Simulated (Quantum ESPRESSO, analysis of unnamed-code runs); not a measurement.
**A hop of O in HfO2 (P2_1/c), charge +2 (Quantum ESPRESSO)**

Aim: the barrier of one jump in HfO2 (P2_1/c) at charge +2: V_O hop (2.5 Å). The model is a cell of 48 host atoms with 1 O taken out; O is the atom that moves.

Calculated with Quantum ESPRESSO 7.5; Quantum ESPRESSO plane-wave DFT, PBEsol, GBRV 1.5 PBEsol potentials; nudged elastic band between two relaxed defect structures at fixed charge in a uniform background.

### 1. Set-up

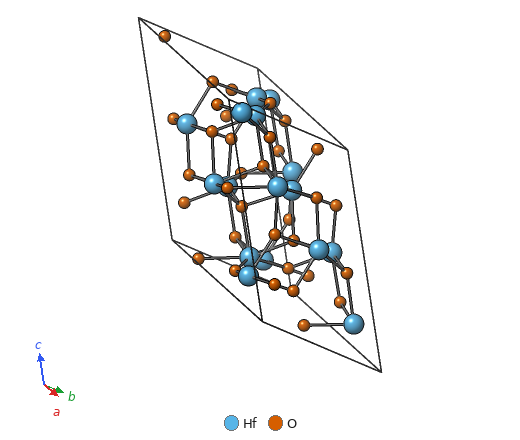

The cell as given, slightly off an axis (hafnium blue, oxygen orange). Bonds to atoms that aren't drawn are left out. Some periodic images of atoms are drawn too.

The cell holds 47 atoms: 16 Hf and 31 O. Its edges and angles: a = 9.411 Å, b = 8.427 Å, c = 9.411 Å, α = 110.9°, β = 113.5°, γ = 108.4°. It derives from HfO2 (space group P2_1/c). Nearest the centre at fractional (0.641, 0.628, 0.701): O31 at 1.27 Å, Hf8 at 1.69 Å, Hf10 at 1.71 Å, O22 at 2.56 Å, O20 at 2.65 Å, Hf3 at 2.66 Å, O38 at 2.69 Å, O24 at 2.82 Å. The cell carries charge +2.

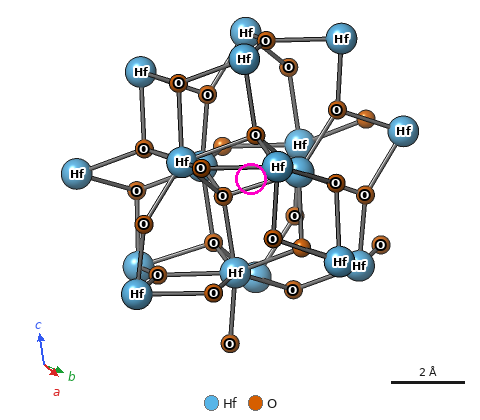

The atoms within 5 Å of the centre. A ring marks the middle of the ideal hop wherever no atom is near it.

The cell's shortest repeat is 8.4 Å.

### 2. Relaxation of the start point, charge +2

A barrier is counted from a minimum, so both ends are relaxed first. Small random displacements break the symmetry of the ideal sites, so that the defect can distort if it gains by it. The charge of +2 is set by the electron count, and a uniform background keeps the cell neutral.

File pw.in:

```
&CONTROL
  calculation = 'relax'
  prefix = 'pwscf'
  outdir = './tmp'
  pseudo_dir = './pseudo'
  tprnfor = .true.
  disk_io = 'low'
  nstep = 70
  forc_conv_thr = 0.00078
  etot_conv_thr = 0.0001
/
&SYSTEM
  ibrav = 0
  nat = 47
  ntyp = 2
  ecutwfc = 36
  ecutrho = 288
  nbnd = 192
  occupations = 'fixed'
  tot_charge = 2
  nosym = .true.
/
&ELECTRONS
  conv_thr = 5d-08
  electron_maxstep = 100
  mixing_beta = 0.5
/
&IONS
  ion_dynamics = 'bfgs'
/
ATOMIC_SPECIES
Hf   178.4900 hf_pbesol_v1.uspp.F.UPF
O     15.9990 o_pbesol_v1.2.uspp.F.UPF
CELL_PARAMETERS angstrom
  -5.9416700219    5.1632183080    5.1583953540
   4.2040263251   -5.1632183080    5.1655566081
   5.9416700219    5.1632183080   -5.1583953540
ATOMIC_POSITIONS crystal
Hf     0.0828607076    0.4903100571    0.8693646180
Hf     0.0797020459    0.9883372062    0.3643934936
Hf     0.5844084282    0.4915541547    0.3702292635
Hf     0.5855223344    0.9918887040    0.8672820142
Hf     0.3719733557    0.2576241936    0.8375144900
Hf     0.3716377794    0.7577123314    0.3387688743
Hf     0.8718611603    0.2533615921    0.3365899653
Hf     0.8727530569    0.7575715318    0.8368622624
Hf     0.4142084970    0.0041939058    0.1319216287
Hf     0.4176581380    0.5052157119    0.6294133870
Hf     0.9150641302    0.0032176899    0.6290412458
Hf     0.9177882487    0.5041033094    0.1326336507
Hf     0.1258745819    0.2406378475    0.1619763487
Hf     0.1280374866    0.7419357162    0.6600494673
Hf     0.6273286955    0.2431507350    0.6584294075
Hf     0.6266551925    0.7402540091    0.1587795772
O      0.3651648285    0.2144150034    0.5958071646
O      0.3629941193    0.7129162640    0.0916029601
O      0.8640895307    0.2130004264    0.0958426337
O      0.8628575047    0.7139120091    0.5972595581
O      0.3779111018    0.0378785288    0.8961628834
O      0.3780980652    0.5327712991    0.3935088151
O      0.8795188280    0.0349580680    0.4001772336
O      0.8780389939    0.5318234312    0.8968180592
O      0.1409367707    0.2880637681    0.4053501790
O      0.1360402806    0.7868211000    0.9071814300
O      0.6404139887    0.2845271708    0.9082823544
O      0.6398293830    0.7831765220    0.4062524982
O      0.1173269763    0.4635524776    0.0991485151
O      0.1239705204    0.9647498954    0.6042347896
O      0.6214887563    0.4624654880    0.6047972759
O      0.6216108219    0.9683364028    0.1053435347
O      0.3375320021    0.2008740207    0.2057614505
O      0.3377849421    0.7012726569    0.7041840563
O      0.8410515554    0.2043357573    0.7102037846
O      0.8418132266    0.7051116709    0.2062355230
O      0.5040594990    0.0471692818    0.3830046995
O      0.4993543562    0.5457787575    0.8827297415
O      1.0000183885    0.0455963746    0.8814233496
O      1.0047259927    0.5432532119    0.3843200775
O      0.1572755528    0.2944572419    0.7900624844
O      0.1597002024    0.7926785333    0.2886661453
O      0.6597530557    0.2904402322    0.2909110184
O     -0.0022842637    0.4588639233    0.6160949207
O     -0.0025639609    0.9576501063    0.1142311242
O      0.4971831021    0.4575784687    0.1186511193
O      0.4981002126    0.9575238890    0.6141052068
K_POINTS gamma
```

The run is started by

```bash
OMP_NUM_THREADS=1 mpirun -n 4 pw.x -in pw.in > pw.out
```

What it wrote:

```text
[shortened: banners, details of potentials and solvers, and blank lines are left out]
     gamma-point specific algorithms are used
     one sub-group per band group will be used
     scalapack distributed-memory algorithm (size of sub-group:  2*  2 procs)
     bravais-lattice index     =            0
     lattice parameter (alat)  =      17.7847  a.u.
     unit-cell volume          =    3650.0307 (a.u.)^3
     number of atoms/cell      =           47
     number of atomic types    =            2
     number of electrons       =       376.00
     number of Kohn-Sham states=          192
     kinetic-energy cutoff     =      36.0000  Ry
     charge density cutoff     =     288.0000  Ry
     scf convergence threshold =      5.0E-08
     mixing beta               =       0.5000
     number of iterations used =            8  plain     mixing
     energy convergence thresh.=      1.0E-04
     force convergence thresh. =      7.8E-04
     Exchange-correlation= SLA  PW   PSX  PSC
                           (   1   4  10   8   0   0   0)
     nstep                     =           70
     crystal axes: (cart. coord. in units of alat)
               a(1) = (  -0.631338   0.548623   0.548110 )
               a(2) = (   0.446703  -0.548623   0.548871 )
               a(3) = (   0.631338   0.548623  -0.548110 )
     PseudoPot. # 1 for Hf read from file:
     hf_pbesol_v1.uspp.F.UPF
     Pseudo is Ultrasoft + core correction, Zval = 12.0
[...]
PseudoPot. # 2 for O  read from file:
     o_pbesol_v1.2.uspp.F.UPF
     Pseudo is Ultrasoft + core correction, Zval =  6.0
[...]
atomic species   valence    mass     pseudopotential
     Hf               12.00   178.49000     Hf( 1.00)
     O                 6.00    15.99900     O ( 1.00)
     No symmetry found
     site n.     atom                  positions (alat units)
         1        Hf     tau(   1) = (   0.7155729   0.2534173  -0.1619739  )
         2        Hf     tau(   2) = (   0.6212298  -0.2985835   0.3864277  )
         3        Hf     tau(   3) = (   0.0843593   0.2540582   0.3871939  )
         4        Hf     tau(   4) = (   0.6209653   0.2528689   0.3899839  )
         5        Hf     tau(   5) = (   0.4089954   0.5222142  -0.1137654  )
         6        Hf     tau(   6) = (   0.3177210  -0.0259530   0.4339024  )
         7        Hf     tau(   7) = (  -0.2247597   0.5239840   0.4324507  )
         8        Hf     tau(   8) = (   0.3157503   0.5223131   0.4354815  )
[...]
number of k points=     1
                       cart. coord. in units 2pi/alat
        k(    1) = (   0.0000000   0.0000000   0.0000000), wk =   2.0000000
     Dense  grid:   150556 G-vectors     FFT dimensions: ( 100,  90, 100)
     Smooth grid:    53237 G-vectors     FFT dimensions: (  72,  64,  72)
     Check: negative core charge=   -0.000005
     starting charge     345.9999, renormalised to     376.0000
     Self-consistent Calculation
     iteration #  1     ecut=    36.00 Ry     beta= 0.50
     total energy              =   -3542.58696857 Ry
     estimated scf accuracy    <      15.60769922 Ry
     iteration #  2     ecut=    36.00 Ry     beta= 0.50
     total energy              =   -3544.14043010 Ry
     estimated scf accuracy    <       4.09424630 Ry
     iteration #  3     ecut=    36.00 Ry     beta= 0.50
     total energy              =   -3544.91995515 Ry
     estimated scf accuracy    <       1.42924049 Ry
[...]
estimated scf accuracy    <       0.00002797 Ry
[... 230 further cycles ...]
     iteration #  5     ecut=    36.00 Ry     beta= 0.50
     total energy              =   -3545.36874013 Ry
     estimated scf accuracy    <       0.00000001 Ry
     iteration #  6     ecut=    36.00 Ry     beta= 0.50
     total energy              =   -3545.36874013 Ry
     estimated scf accuracy    <          2.5E-09 Ry
     iteration #  7     ecut=    36.00 Ry     beta= 0.50
     End of self-consistent calculation
          k = 0.0000 0.0000 0.0000 (  6643 PWs)   bands (ev):
   -49.4776 -49.4215 -49.3995 -49.3958 -49.3787 -49.3558 -49.3066 -49.2821
   -49.2406 -49.2404 -49.2057 -49.1952 -49.1900 -49.1865 -49.1791 -49.1565
   -18.5639 -18.5346 -18.4960 -18.4668 -18.4287 -18.4216 -18.3648 -18.3577
   -18.3467 -18.3260 -18.3098 -18.2881 -18.2586 -18.2502 -18.2368 -18.2314
   -18.2238 -18.2087 -18.1820 -18.1764 -18.1659 -18.1623 -18.1186 -18.1079
   -18.0885 -18.0696 -18.0610 -18.0544 -18.0353 -18.0248 -18.0066 -18.0018
   -17.9883 -17.9738 -17.9536 -17.9416 -17.9310 -17.9098 -17.9085 -17.8929
   -17.8808 -17.8747 -17.8660 -17.8634 -17.8409 -17.8201 -17.8075 -17.7805
[...]
highest occupied, lowest unoccupied level (ev):    10.8518   14.5707
!    total energy              =   -3545.36874013 Ry
     estimated scf accuracy    <          2.9E-10 Ry
     The total energy is the sum of the following terms:
     one-electron contribution =    -575.60854980 Ry
     hartree contribution      =     503.47657037 Ry
     xc contribution           =   -1429.88401092 Ry
     ewald contribution        =   -2043.35274978 Ry
     convergence has been achieved in   7 iterations
     Forces acting on atoms (cartesian axes, Ry/au):
     atom    1 type  1   force =     0.00015090    0.00000796    0.00022652
     atom    2 type  1   force =    -0.00008707    0.00000108   -0.00008949
     atom    3 type  1   force =    -0.00007335   -0.00005726    0.00005114
     atom    4 type  1   force =    -0.00002848    0.00006442    0.00013772
     atom    5 type  1   force =     0.00002754   -0.00010518   -0.00014232
     atom    6 type  1   force =     0.00012072    0.00017351    0.00004694
     atom    7 type  1   force =    -0.00005061   -0.00023562   -0.00027529
     atom    8 type  1   force =     0.00008883   -0.00017740   -0.00006910
[...]
Total force =     0.002984     Total SCF correction =     0.000058
     Energy error            =      2.2E-05 Ry
     Gradient error          =      1.1E-03 Ry/Bohr
     number of scf cycles    =  29
     number of bfgs steps    =  28
     energy             old  =   -3545.3687183380 Ry
     energy             new  =   -3545.3687401274 Ry
     CASE: energy            _new < energy            _old
     new trust radius        =       0.0048884552 bohr
     new conv_thr            =       0.0000000005 Ry
ATOMIC_POSITIONS (crystal)
Hf               0.0871611696        0.4858235042        0.8674362445
Hf               0.0777569251        0.9841038714        0.3621647668
Hf               0.5800544184        0.4929132561        0.3655590514
Hf               0.5817520222        1.0172179961        0.8790392052
Hf               0.3740954357        0.2616903560        0.8389926170
Hf               0.3762105464        0.7571738584        0.3431280118
Hf               0.8746998154        0.2570600560        0.3438938968
Hf               0.8988072005        0.7525505784        0.8423779656
[...]
Check: negative core charge=   -0.000005
     Self-consistent Calculation
     iteration #  1     ecut=    36.00 Ry     beta= 0.50
     total energy              =   -3545.36875171 Ry
     estimated scf accuracy    <       0.00001452 Ry
     iteration #  2     ecut=    36.00 Ry     beta= 0.50
     total energy              =   -3545.36875326 Ry
     estimated scf accuracy    <       0.00000178 Ry
     iteration #  3     ecut=    36.00 Ry     beta= 0.50
     total energy              =   -3545.36875359 Ry
     estimated scf accuracy    <       0.00000034 Ry
[...]
estimated scf accuracy    <       0.00000003 Ry
     iteration #  5     ecut=    36.00 Ry     beta= 0.50
     total energy              =   -3545.36875365 Ry
     estimated scf accuracy    <          7.2E-09 Ry
     iteration #  6     ecut=    36.00 Ry     beta= 0.50
     total energy              =   -3545.36875365 Ry
     estimated scf accuracy    <          1.3E-09 Ry
     iteration #  7     ecut=    36.00 Ry     beta= 0.50
     End of self-consistent calculation
          k = 0.0000 0.0000 0.0000 (  6643 PWs)   bands (ev):
   -49.4788 -49.4209 -49.4001 -49.3959 -49.3797 -49.3564 -49.3058 -49.2816
   -49.2406 -49.2393 -49.2059 -49.1948 -49.1894 -49.1856 -49.1786 -49.1567
   -18.5638 -18.5347 -18.4964 -18.4671 -18.4288 -18.4220 -18.3649 -18.3578
   -18.3465 -18.3262 -18.3099 -18.2881 -18.2584 -18.2502 -18.2367 -18.2313
   -18.2236 -18.2086 -18.1821 -18.1765 -18.1658 -18.1622 -18.1185 -18.1077
   -18.0886 -18.0695 -18.0611 -18.0543 -18.0352 -18.0244 -18.0063 -18.0014
   -17.9881 -17.9735 -17.9534 -17.9414 -17.9307 -17.9094 -17.9083 -17.8926
   -17.8805 -17.8747 -17.8657 -17.8632 -17.8409 -17.8198 -17.8072 -17.7802
[...]
highest occupied, lowest unoccupied level (ev):    10.8520   14.5717
!    total energy              =   -3545.36875365 Ry
     estimated scf accuracy    <          2.1E-10 Ry
     The total energy is the sum of the following terms:
     one-electron contribution =    -575.60973376 Ry
     hartree contribution      =     503.47796191 Ry
     xc contribution           =   -1429.88399310 Ry
     ewald contribution        =   -2043.35298871 Ry
     convergence has been achieved in   7 iterations
     Forces acting on atoms (cartesian axes, Ry/au):
     atom    1 type  1   force =     0.00009232    0.00000631    0.00001201
     atom    2 type  1   force =    -0.00005348    0.00001768   -0.00020262
     atom    3 type  1   force =    -0.00008733    0.00001960    0.00000946
     atom    4 type  1   force =     0.00009074   -0.00001244    0.00010249
     atom    5 type  1   force =    -0.00010813    0.00003197   -0.00025320
     atom    6 type  1   force =     0.00019204    0.00011167   -0.00005287
     atom    7 type  1   force =    -0.00003782   -0.00019087   -0.00008733
     atom    8 type  1   force =    -0.00016726   -0.00014528    0.00006375
[...]
Total force =     0.002427     Total SCF correction =     0.000058
     Energy error            =      1.4E-05 Ry
     Gradient error          =      5.8E-04 Ry/Bohr
     bfgs converged in  30 scf cycles and  29 bfgs steps
     (criteria: energy <  1.0E-04 Ry, force <  7.8E-04 Ry/Bohr)
     End of BFGS Geometry Optimization
     Final energy             =   -3545.3687536537 Ry
Begin final coordinates
ATOMIC_POSITIONS (crystal)
Hf               0.0871611696        0.4858235042        0.8674362445
Hf               0.0777569251        0.9841038714        0.3621647668
Hf               0.5800544184        0.4929132561        0.3655590514
Hf               0.5817520222        1.0172179961        0.8790392052
Hf               0.3740954357        0.2616903560        0.8389926170
Hf               0.3762105464        0.7571738584        0.3431280118
Hf               0.8746998154        0.2570600560        0.3438938968
Hf               0.8988072005        0.7525505784        0.8423779656
[...]
End final coordinates
   JOB DONE.
```

Elapsed: 9.8 min, on 4 MPI ranks of Arm Neoverse V1, shared host; peak memory 1.4 GiB.

Relaxation path (22 of 30):

```tsv
step	energy less that of the first step (eV)
0	0.0000
1	-1.8943
3	-2.6757
4	-2.8151
6	-3.0028
7	-3.0413
8	-3.0817
10	-3.1226
11	-3.1411
12	-3.1601
14	-3.1880
15	-3.2001
17	-3.2246
18	-3.2348
19	-3.2418
21	-3.2486
22	-3.2509
23	-3.2528
25	-3.2551
26	-3.2557
28	-3.2564
29	-3.2566
```

The atoms that moved most (Å):

```tsv
atom	dx	dy	dz	length
O39	0.140	-0.292	-0.369	0.491
O44	-0.177	0.265	0.181	0.366
O31	0.337	-0.076	0.113	0.364
O41	0.103	0.243	-0.197	0.330
O34	-0.080	0.022	0.258	0.271
O35	-0.134	-0.184	0.145	0.270
Hf8	-0.143	0.189	0.080	0.250
O43	0.158	0.159	-0.105	0.247
```

Neighbours of O31 at the end:

```tsv
atom	distance (Å)
Hf10	2.070
Hf8	2.116
Hf3	2.322
Hf15	2.359
O24	2.599
O22	2.624
O20	2.643
O17	2.695
```

This step gave:

```yaml
highest_filled_level: 10.85 eV
lowest_empty_level: 14.57 eV
r_m_s_move_of_the_farther_half_of_the_atoms: 0.1331 Å
largest_move_from_the_ideal_geometry_of_this_structure_a_common_shift_of_the_far_atoms_taken_out: 0.5241 Å
```

The relaxation gained 3.257 eV and ended with a largest force component of 0.015 eV/Å.

(Continued in part 2 of 3.)

[Logs are printed without paths, hosts, clocks, repeated set-up lines and the standing remarks that a program may print on its own settings, such as how far it seeks lower states.]

[Hosts, paths, dates, database ids (printed as entryN), source tags and the programs' standing remarks are cut or masked in the printed files.]
